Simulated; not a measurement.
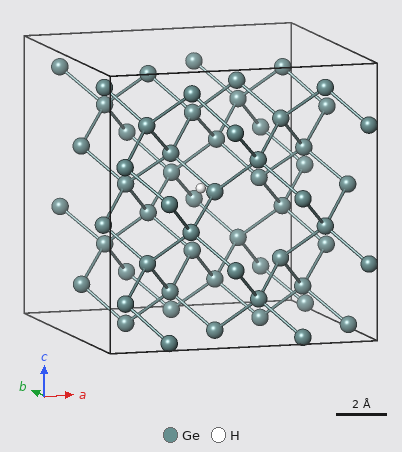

A defect cell of composition Ge$_{63}$H (cell charge +1), before the relaxation. Style: ball-and-stick. Shown: the cell of the calculation (origin shifted), slightly off an axis.

The calculation used DFT, PBEsol, PAW, plane waves.

Settings: plane-wave cutoff 420 eV; k-point mesh 1 × 1 × 1; mesh shifted by (0.25, 0.25, 0.25); no spin polarisation; atoms relaxed in a fixed cell; force threshold 0.03 eV/Å; at most 80 steps.

```xyz
64
Lattice="11.3512 0.0000 0.0000 0.0000 11.3512 0.0000 0.0000 0.0000 11.3512" Properties=species:S:1:pos:R:3 pbc="T T T"
Ge   11.3350    0.0017    0.0062
Ge   11.3479   11.3493    5.6420
Ge    0.0423    5.6535   11.3376
Ge    0.0093    5.6802    5.7053
Ge    5.6822   11.3499   11.3261
Ge    5.6825   11.3329    5.6927
Ge    5.6748    5.6879    0.0170
Ge    1.4316    1.4149    1.4166
Ge    1.4391    1.4021    7.1044
Ge    1.4100    7.0933    1.4145
Ge    1.4089    7.1020    7.1181
Ge    7.1088    1.4157    1.4031
Ge    7.1080    1.3954    7.0750
Ge    7.1270    7.1238    1.3837
Ge    7.0749    7.0867    7.1160
Ge    2.8493    2.8056    0.0085
Ge    2.8238    2.8502    5.6869
Ge    2.8290    8.5428   11.3504
Ge    2.8347    8.5457    5.6665
Ge    8.5171    2.8280    0.0023
Ge    8.5251    2.8495    5.6800
Ge    8.5363    8.5144    0.0187
Ge    8.5242    8.5244    5.6879
Ge    4.2900    4.2829    1.4118
Ge    4.2759    4.2295    7.0844
Ge    4.2590    9.9270    1.4385
Ge    4.2634    9.9093    7.0495
Ge    9.9590    4.2542    1.3839
Ge    9.9284    4.2574    7.1280
Ge    9.9577    9.9374    1.4255
Ge    9.9453    9.9741    7.0882
Ge    2.8130   11.3409    2.8427
Ge    2.8392    0.0086    8.5478
Ge    2.8410    5.6806    2.8502
Ge    2.8591    5.6481    8.5157
Ge    8.5139   11.3484    2.8071
Ge    8.5113   11.3413    8.4918
Ge    8.4772    5.6819    2.8164
Ge    8.5227    5.6733    8.4964
Ge    4.2653    1.4225    4.2591
Ge    4.2498    1.4447    9.8819
Ge    4.2458    7.1210    4.2674
Ge    4.2617    7.1292    9.9050
Ge    9.9326    1.4356    4.2677
Ge    9.9162    1.4164    9.9534
Ge    9.9348    7.1049    4.2478
Ge    9.9575    7.0859    9.9008
Ge    0.0285    2.8233    2.8917
Ge    0.0115    2.8254    8.4728
Ge   11.3499    8.5292    2.8686
Ge   11.3223    8.4880    8.5348
Ge    5.6961    2.8522    2.8333
Ge    5.6720    2.8410    8.5238
Ge    5.6770    8.5746    2.8159
Ge    5.7342    8.5358    8.5376
Ge    1.4235    4.2570    4.2699
Ge    1.3972    4.2774    9.9145
Ge    1.4265    9.9133    4.2542
Ge    1.4341    9.9492    9.9445
Ge    7.0701    4.2483    4.2437
Ge    7.0939    4.2862    9.9491
Ge    7.1048    9.9457    4.2453
Ge    7.1077    9.9712    9.9203
H     4.5301    6.8767    6.8258
```

Q: What does the optimiser find from here?

A: H64 moves most: 1.89 Å along [3 −1 −1]. Largest moves by element: H 1.89 Å, Ge 0.22 Å. The lattice vectors keep their values. Among the contacts that change: Ge15–H64 2.570 → 1.572 Å, Ge26–Ge54 2.395 → 2.508 Å, Ge41–Ge53 2.412 → 2.508 Å, Ge3–Ge57 2.399 → 2.491 Å. New near contacts form, among them: Ge15–H64 (2.57 → 1.57 Å). Among the angles between lasting bonds that change: Ge10–Ge34–Ge42 109.3° → 114.0°, Ge21–Ge60–Ge38 109.2° → 104.6°, Ge17–Ge25–Ge53 110.9° → 106.5°. Over 11 geometry steps the energy falls by 2.717 eV per cell of the calculation. The largest force component goes from 1.2 to 0.017 eV/Å.

After the run, drawn alike:

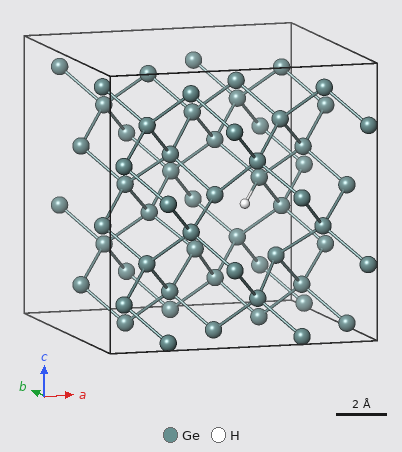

Limits of the set-up: the cell is charged, on a uniform background, and energies carry no finite-size correction.

The PBEsol relaxation behind this (64 atoms in its input) needed 18 s of wall time on one NVIDIA GB300 GPU, with 8 threads of Arm Neoverse V2. Command: `dft run in.yaml --threads 8 --pin off --max-ram 118750MiB --runs-dir r --events-out ev --progress --plain --backend cuda --devices 0,`. The host was shared, so the time is rough. The program was a development build.
